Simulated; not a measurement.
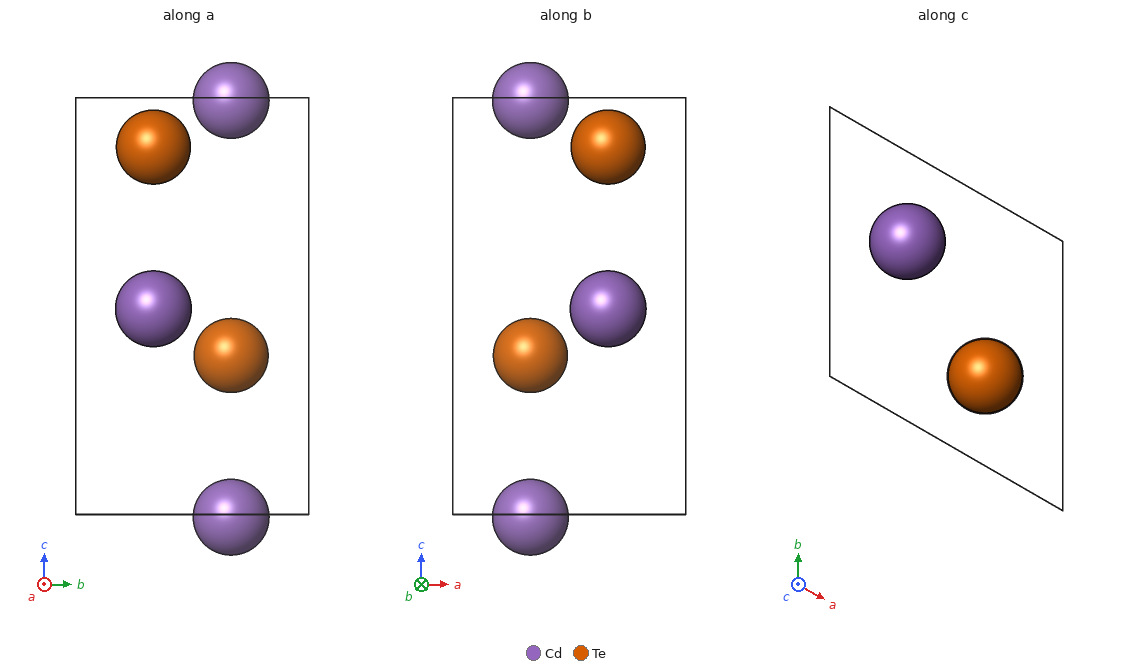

View along the a axis, along the b axis and along the c axis, drawn as a spheres-only model. The outline marks the conventional unit cell.

Lattice parameters: a = 4.6341 Å, b = 4.6341 Å, c = 7.1717 Å, α = 90.000°, β = 90.000°, γ = 120.000°.

**Reconstruct the structure as a CIF with its space group and independent sites, with free fractional coordinates to two decimals.**

```cif
data_structure
_symmetry_space_group_name_H-M 'P 63 m c'
_symmetry_Int_Tables_number 186
_cell_length_a 4.6341
_cell_length_b 4.6341
_cell_length_c 7.1717
_cell_angle_alpha 90.000
_cell_angle_beta 90.000
_cell_angle_gamma 120.000
_cell_volume 133.38
loop_
_atom_site_label
_atom_site_type_symbol
_atom_site_symmetry_multiplicity
_atom_site_Wyckoff_symbol
_atom_site_fract_x
_atom_site_fract_y
_atom_site_fract_z
_atom_site_occupancy
Cd1 Cd 2 b 0.3333 0.6667 0.99 1
Te1 Te 2 b 0.3333 0.6667 0.38 1
```

The structure was taken from a structure type filled with these elements by a generator (whether the compound takes this form wasn't checked). The cell was then strained or its atoms displaced on purpose. An electronic-structure calculation with the program was run on it.

Run time: the PBE single point behind this (4 atoms in its input) took 2.9 s (wall time) on 4 threads (processor not recorded). The command was `dft run input.yaml --threads 4 --pin off --max-ram 3686MiB --backend cpu --events-out ev --progress --plain --runs-dir out`. The program was a development build.
